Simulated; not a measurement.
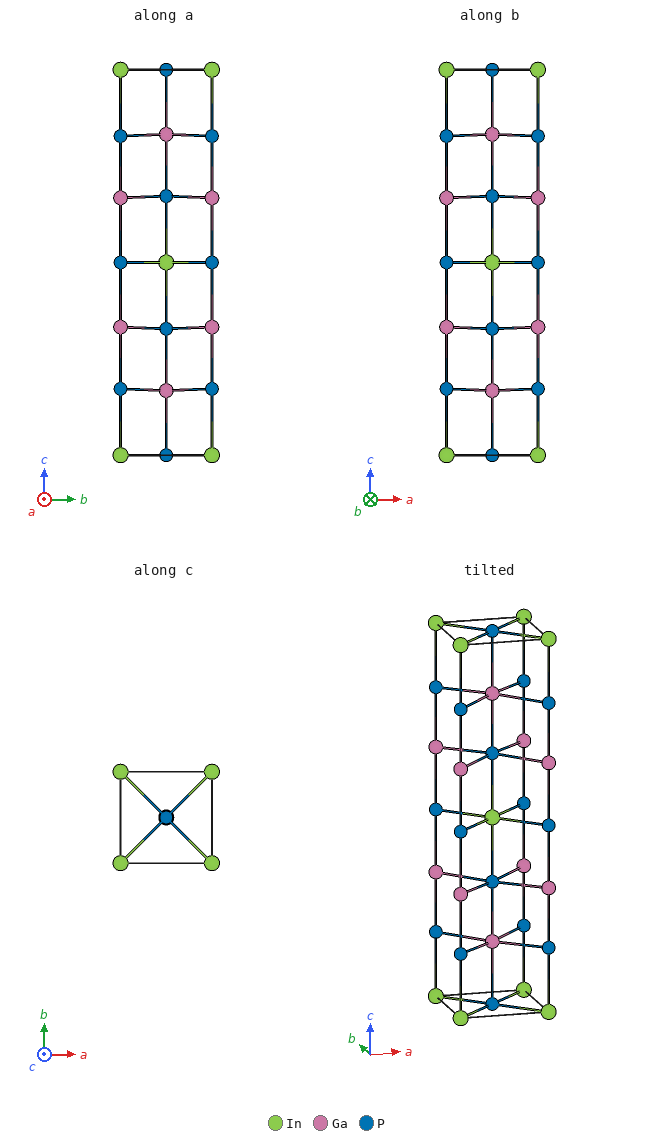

Crystal structure, ball-and-stick style, seen along the a axis, along the b axis, along the c axis and slightly off an axis. Atoms at the boundary of the conventional unit cell (the box) are drawn once for each face, edge or corner they touch.

Lattice parameters: a = 3.7583 Å, b = 3.7583 Å, c = 15.8424 Å, α = 90.000°, β = 90.000°, γ = 90.000°.

### Reconstruct the structure as a CIF with its space group and independent sites, with free fractional coordinates to two decimals.

```cif
data_structure
_symmetry_space_group_name_H-M 'I 4/m m m'
_symmetry_Int_Tables_number 139
_cell_length_a 3.7583
_cell_length_b 3.7583
_cell_length_c 15.8424
_cell_angle_alpha 90.000
_cell_angle_beta 90.000
_cell_angle_gamma 90.000
_cell_volume 223.77
loop_
_atom_site_label
_atom_site_type_symbol
_atom_site_symmetry_multiplicity
_atom_site_Wyckoff_symbol
_atom_site_fract_x
_atom_site_fract_y
_atom_site_fract_z
_atom_site_occupancy
In1 In 2 a 0.00 0.00 0.00 1
Ga1 Ga 4 e 0.50 0.50 0.17 1
P1 P 4 e 0.00 0.00 0.17 1
P2 P 2 b 0.50 0.50 0.00 1
```

Its origin is a structure type filled with these elements by a generator (whether the compound takes this form wasn't checked). Earlier steps of the study, as a rule a relaxation of our own, may have changed the cell and positions, so they can lie some per cent off the listed ones. It was run through an electronic-structure code as a DFT input.

The PBE single point behind this (12 atoms in its input) took 1.7 min on one thread of Intel Xeon at 2.5 GHz (Skylake/Cascade Lake), with a peak memory of 0.82 GiB. The command was `dft run input.yaml --threads 1 --pin off --max-ram 2560MiB --backend cpu --events-out ev --progress --plain --runs-dir out`. The host was shared, so the time is rough. The program was a development build.
